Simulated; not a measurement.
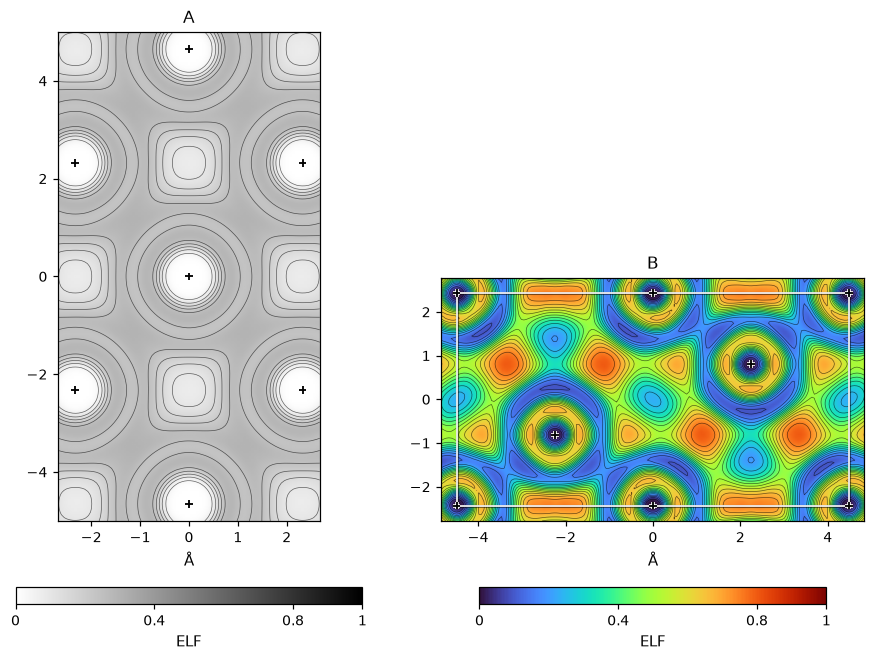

The ELF of 2 systems, each on a plane through atoms (crosses mark nuclei in the plane).

All numbers below come from an electronic-structure code, DFT, r2SCAN, plane waves (500 eV) with PAW, scalar-relativistic.

System 1: Ti, the (110) plane of the conventional cell. Space group P6₃/mmc; set up as Ti, dhcp; a generated structure, not necessarily the stable one; changed on purpose from its base cell (volume × 0.88); computed pressure about 18 GPa in this cell; computed without spin polarisation.

```cif
data_structure
_symmetry_space_group_name_H-M 'P 1'
_symmetry_Int_Tables_number 1
_cell_length_a 2.8088
_cell_length_b 2.8088
_cell_length_c 8.9801
_cell_angle_alpha 90.000
_cell_angle_beta 90.000
_cell_angle_gamma 120.000
_cell_volume 61.36
loop_
_atom_site_label
_atom_site_type_symbol
_atom_site_fract_x
_atom_site_fract_y
_atom_site_fract_z
_atom_site_occupancy
Ti1 Ti 0.00000 0.00000 0.00000 1
Ti2 Ti 0.00000 0.00000 0.50000 1
Ti3 Ti 0.33333 0.66667 0.25000 1
Ti4 Ti 0.66667 0.33333 0.75000 1
```

System 2: In, the (010) plane of the conventional cell. Space group Fm-3m; set up as In, fcc; a generated structure, not necessarily the stable one; changed on purpose from its base cell (volume × 0.96); computed pressure about 2 GPa in this cell; computed without spin polarisation.

```cif
data_structure
_symmetry_space_group_name_H-M 'P 1'
_symmetry_Int_Tables_number 1
_cell_length_a 4.6517
_cell_length_b 4.6517
_cell_length_c 4.6517
_cell_angle_alpha 90.000
_cell_angle_beta 90.000
_cell_angle_gamma 90.000
_cell_volume 100.66
loop_
_atom_site_label
_atom_site_type_symbol
_atom_site_fract_x
_atom_site_fract_y
_atom_site_fract_z
_atom_site_occupancy
In1 In 0.00000 0.00000 0.00000 1
In2 In 0.50000 0.50000 0.00000 1
In3 In 0.50000 0.00000 0.50000 1
In4 In 0.00000 0.50000 0.50000 1
```

**Match each panel to its system.**

Panel A is system 2, In: the plane holds In. In–In (3.29 Å): the ELF is about 0.30 at the midpoint; no shared electron pair shows on this line. Panel B is system 1, Ti: the plane holds Ti. Ti–Ti (2.77 Å): the ELF is about 0.20 at the midpoint (no localised pair shows between them).

Time and hardware: of two timed runs behind this (r2SCAN equation of state), the shorter took 9.2 s of wall time and the longer 37 s, on one thread of Intel Xeon Platinum 8259CL (Skylake/Cascade Lake). Launch command: `dft run input.yaml --threads 1 --pin off --max-ram 3584MiB --backend cpu --events-out ev --progress --plain --runs-dir out`. The hosts were shared, and the program was a development build.
